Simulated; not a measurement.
# YbO: single-point calculation

YbO (2 atoms in the cell), computed with DFT, PBE, plane waves, PAW, no spin polarisation.

The structure was built on a prototype by a generator; it need not be a known phase.

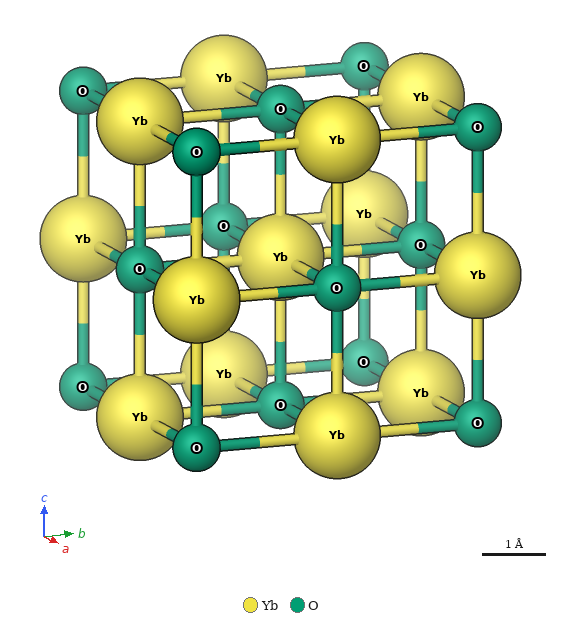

Figure 1. The structure as given in the input (ball-and-stick view of the cell 4 times as large as that of the calculation, set on its symmetry axes, seen slightly off an axis).

**Input file**
```yaml
crystal:
  lattice:
    - [0.0, 2.4299996048, 2.4299996048]
    - [2.4299996048, 0.0, 2.4299996048]
    - [2.4299996048, 2.4299996048, 0.0]
  atoms:
    - { symbol: Yb, position: [0.5, 0.5, 0.5] }
    - { symbol: O, position: [0.0, 0.0, 0.0] }
basis:
  ecutwfc: "350 eV"
  ecutrho_ratio: 4
kpoints:
  mp_grid: { grid: [8, 8, 8] }
hamiltonian:
  xc: pbe
scf:
  occupations: { method: gaussian, width: 0.05 }
output:
  forces: true
  stress: true
```

Launched with:
```bash
dft run input.yaml --threads 4 --pin off --max-ram 6144MiB --backend cpu --events-out ev --progress --plain --runs-dir out
```

**The program's output**
```
Warning: basis.ecutwfc = 350 eV is below the records' recommended 420 eV, and the density's cutoff is lower with it unless basis.ecutrho_ratio is high enough to keep the records' density cutoff: compare with a run at a higher cutoff
Warning: basis.ecutrho_ratio = 4 (ecutrho = 1400 eV) is below the records' recommended 1680 eV
Engine: dft, aarch64-unknown-linux-gnu
Pseudopotentials: kind: paw
Pseudopotential: Yb, paw, valence charge 24, recommended cutoff 420 eV (normal), Yb.paw
Pseudopotential: O, paw, valence charge 6, recommended cutoff 420 eV (normal), O.paw
Functional definition: PBE
  parameter kappa = 0.804
  parameter beta = 0.06672455060314922
  exchange = pbe_x(kappa = kappa, mu = beta*pi^2/3)
  correlation = pbe_c(beta = beta)
Crystal: 2 atoms, lattice volume = 28.698 Å³
Basis set: ecut = 350 eV, 411 PW (Γ), exchange–correlation on 48×48×48 points (8 copies of the dense FFT grid, shifted against one another)
Bands: 19, of which v1, the nominal top of the filled ones, is band 15 counted from 1 (14 counted from 0)
Symmetry: 48 space group operations
Space group: Fm-3m (ITA 225), of the structure as read, at distance tolerance 3.1e-5 Å
k-points: 29 of 512
Non-local potential: Yb, projectors of the file, l = 0: 3, l = 1: 2, l = 2: 2, l = 3: 3
Non-local potential: O, projectors of the file, l = 0: 2, l = 1: 2, l = 2: 1
PAW form: soft (Blöchl's): semilocal exchange-correlation on the pseudo side does not see the compensation charge
PAW one-centre angular grid: Yb, 590 points (default); XC on 64 Gauss nodes
PAW one-centre angular grid: O, 110 points (default); XC on 64 Gauss nodes
Initial density: superposition of atomic densities (neutral atoms: chi_scale 0, normalization atom), corrected by the library's trained network
Initial wavefunctions: pseudopotential atomic-orbital guess
Functional: x = pbe(κ = 0.804, μ = 0.2195149727645171), c = pbe(β = 0.06672455060314922)
SCF iter   1: F=—  HF=-14365.551236 eV  |F-HF|=—  |Δ(HF+E_count)|=         —  Δρ=9.33e-3  dr2=1.67e-2  ethr=1.77e-3  ⟨swp⟩=5.8  Hψ=2597  notcnv=0
preconditioner: auto → Kerker (q_TF=auto, 2.749 Å⁻¹)  [metal: Δε(μ)=0.047 eV  Ē_g=12.042 eV  σ=0.050 eV  W_gap=0.50  n_scr=14 (ndim 8)  ℏωp=36.7 eV  f_vac=0.000  D(μ)=1.50/eV (n_scr^D=14)]
SCF iter   2: F=—  HF=-14365.548610 eV  |F-HF|=—  |Δ(HF+E_count)|=   2.63e-3  Δρ=3.57e-3  dr2=2.49e-3  ethr=5.56e-5  ⟨swp⟩=2.3  Hψ=1128  notcnv=0
SCF iter   3: F=—  HF=-14365.548583 eV  |F-HF|=—  |Δ(HF+E_count)|=   2.70e-5  Δρ=1.32e-3  dr2=4.75e-4  ethr=8.28e-6  ⟨swp⟩=2.3  Hψ=717  notcnv=0
SCF iter   4: F=—  HF=-14365.548512 eV  |F-HF|=—  |Δ(HF+E_count)|=   7.09e-5  Δρ=2.47e-4  dr2=2.50e-5  ethr=1.58e-6  ⟨swp⟩=2.5  Hψ=972  notcnv=0
SCF iter   5: F=—  HF=-14365.548519 eV  |F-HF|=—  |Δ(HF+E_count)|=   7.08e-6  Δρ=1.22e-4  dr2=5.17e-6  ethr=8.34e-8  ⟨swp⟩=2.4  Hψ=1016  notcnv=0
SCF iter   6: F=—  HF=-14365.548518 eV  |F-HF|=—  |Δ(HF+E_count)|=   8.91e-7  Δρ=2.28e-5  dr2=5.64e-8  ethr=3.33e-10  ⟨swp⟩=5.5  Hψ=3448  notcnv=0
SCF iter   7: F=-14365.548518 eV  HF=-14365.548518 eV  |F-HF|=3.17e-8  |Δ(HF+E_count)|=   1.49e-7  Δρ=6.51e-6  dr2=6.78e-9  ethr=1.88e-10  ⟨swp⟩=4.7  Hψ=2131  notcnv=0
SCF 1 converged in 7 iterations: F = -14365.548518 eV  dr2 = 6.78e-9
  greatest PAW one-centre occupation: 0.996 electrons in one spin orbital (limit 2), on the Yb atom at site 0 (counted from 0), in its partial waves of l = 0
SCF converged after 7 iterations
Free energy (F): -14365.548518 eV
Harris-Foulkes:  -14365.548518 eV  (|F-HF|=3.17e-8)
Internal energy: -14365.546579 eV  (E = F + TS)
E sigma→0 (E₀):  -14365.547548 eV
Entropy (-TS):   -0.001940 eV (-0.970 meV/atom)
Fermi energy:    16.702148 eV
--- Per-component energies (eV) ---
  E_band       = 180.061015
  E_kinetic    = 536.317190
  E_local      = -5513.235373  (includes V_loc(G=0)·N_el)
  E_nonlocal   = 592.027242
  E_hartree    = 2390.707500
  E_xc         = -240.754326
  E_vxc        = -302.424979  (∫ρ·V_xc dr)
  E_paw        = -7508.830524  (= ΣΔE_a)
  E_vpaw       = 85.959540  (= ΣTr[D̂ρ^β])
  E_aug_tail   = 0.002987  (compensation charges beyond the density's cutoff)
  E_ewald      = -4621.781274
  E_smearing   = -0.001940  (= −TS)
  E_closure    = -0.000000  (closes the sum)
  Σ components = -14365.548518   (vs F -14365.548518, Δ=0.00e0)
--- Forces (eV/Å), atoms counted from 1 ---
  atom   1  Yb     0.00000000    -0.00000000     0.00000000
  atom   2  O     -0.00000000     0.00000000     0.00000000
  max |Σ_I F_I| component: 3.69e-29 eV/Å
--- Stress (GPa, compression-positive) ---
       -2.835981       0.000000      -0.000000
       -0.000000      -2.835981      -0.000000
       -0.000000      -0.000000      -2.835981
  P = ⅓ Tr σ = -2.8360 GPa (-28.360 kbar)
```

**Summary**

| quantity | value |
| --- | --- |
| outcome | converged |
| space group (tolerance 0.01 Å) | Fm-3m (225) |
| electrons treated | 30 |
| free energy | −14365.5485 eV |
| Fermi energy | 16.702 eV |
| pressure | −2.84 GPa |
| largest force (length of the vector) | under 0.001 eV/Å |
| hardware | 4 threads of Arm Neoverse V1, 24 GiB of memory available, shared host |
| peak memory | 0.24 GiB |

Settings chosen away from the usual ones: basis.ecutwfc = "350 eV". These settings are looser than, or depart from, a standard set-up, so the numbers are not reference values for this system. Warnings of the run: the cutoff is below the recommended one.

Run time: the run behind this (2 atoms in its input) took 0.41 s (wall time) on 4 threads of Arm Neoverse V1. The machine was shared, so the time is rough. The program was a development build.
